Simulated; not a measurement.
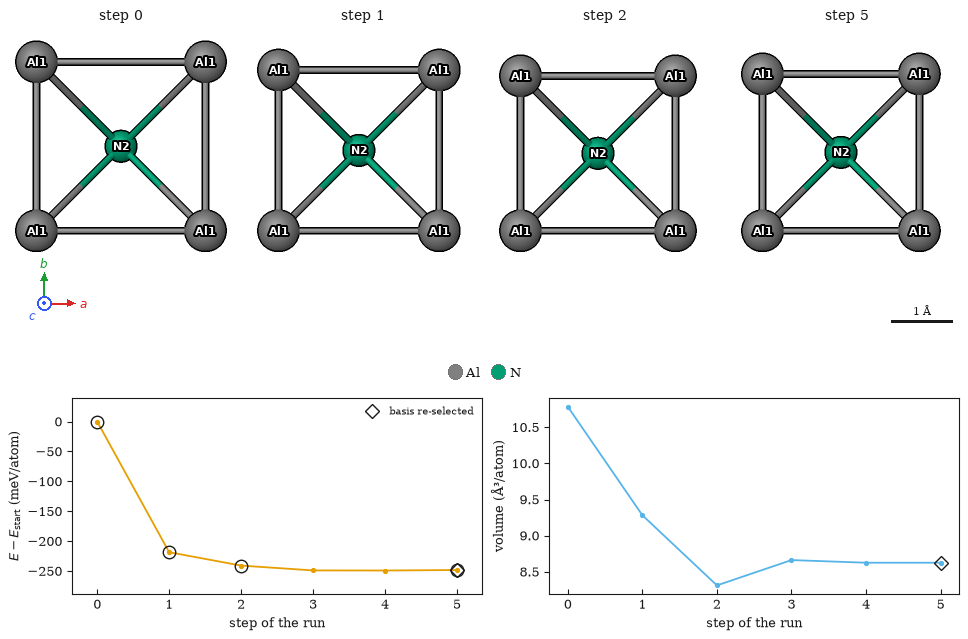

Frames of a relaxation of crystalline AlN (built on the caesium chloride_221 type) (coarse preliminary run), marked on the history of the run. Style: ball-and-stick. Shown: the cell of the calculation, along the c axis.

Case: caesium chloride type (Pm-3m, No. 221).

The calculation used DFT r2SCAN, scalar-relativistic, plane waves, PAW.

Input file:
```yaml
crystal:
  lattice:
    - [2.7836137326, 0.0, 0.0]
    - [0.0, 2.7836137326, 0.0]
    - [0.0, 0.0, 2.7836137326]
  atoms:
    - { symbol: Al, position: [0.0, 0.0, 0.0] }
    - { symbol: "N", position: [0.5, 0.5, 0.5] }
basis:
  ecutwfc: 500
kpoints:
  mp_grid: { grid: [6, 6, 6] }
hamiltonian:
  xc: r2scan
scf:
  occupations: { method: gaussian, width: 0.1 }
  lower_state_search: "off"
output:
  forces: true
  stress: true
  eigenvalues: true
relax:
  adjacent_minimum: "off"
  f_tol: 0.04
  max_steps: 70
  cell: { stress_tol: 0.4 }
```

Command:
```bash
dft run input.yaml --threads 1 --pin off --max-ram 3072MiB --backend cpu --events-out ev --progress --plain --runs-dir out
```

Q: Describe the path.

A: Over 4 accepted moves (5 points after the start) the energy falls by 248 meV per atom. All forces vanish by symmetry, so only the cell relaxes. The pressure goes from −30.42 to 0.02 GPa. The SCF was repeated once at an unchanged geometry on a basis and grid sized afresh for the cell, which shifted the energy by 0.8 meV per atom at most. No atom moves by more than 0.005 Å relative to the cell. The drawn cell changes as follows: a = b = c 2.784 → 2.584 Å (−7.2 %); the volume changes by −20.0 %. Near-neighbour distances that change, for instance: Al1–Al1 2.784 → 2.584 Å, Al1–N2 2.411 → 2.238 Å. The space group stays Pm-3m (No. 221). Energy changes below include the shifts from bases selected anew. From step 0 to 1: volume −13.9 %, energy −218 meV per atom. From step 1 to 2: volume −10.5 %, energy −22.4 meV per atom. From step 2 to 5: volume +3.8 %, energy −7.4 meV per atom.

```tsv
step	E − E(0), meV/atom	pressure, GPa	volume, Å³/atom	note
0	0.00	-30.42	10.784	
1	-218.48	-13.91	9.283	
2	-240.85	8.76	8.312	
3	-248.94	-0.93	8.662	
4	-249.06	-0.01	8.625	
5	-248.27	0.02	8.625	same geometry, new basis
```

Limits of the set-up: the k-point mesh may be coarse for a cell with partly filled bands.

Time and hardware: the r2SCAN cell relaxation behind this (2 atoms in its input) took 6.5 s of wall time on one thread of Arm Neoverse V2, with a peak memory of 0.31 GiB. The host was shared with other jobs. The program was a development build.
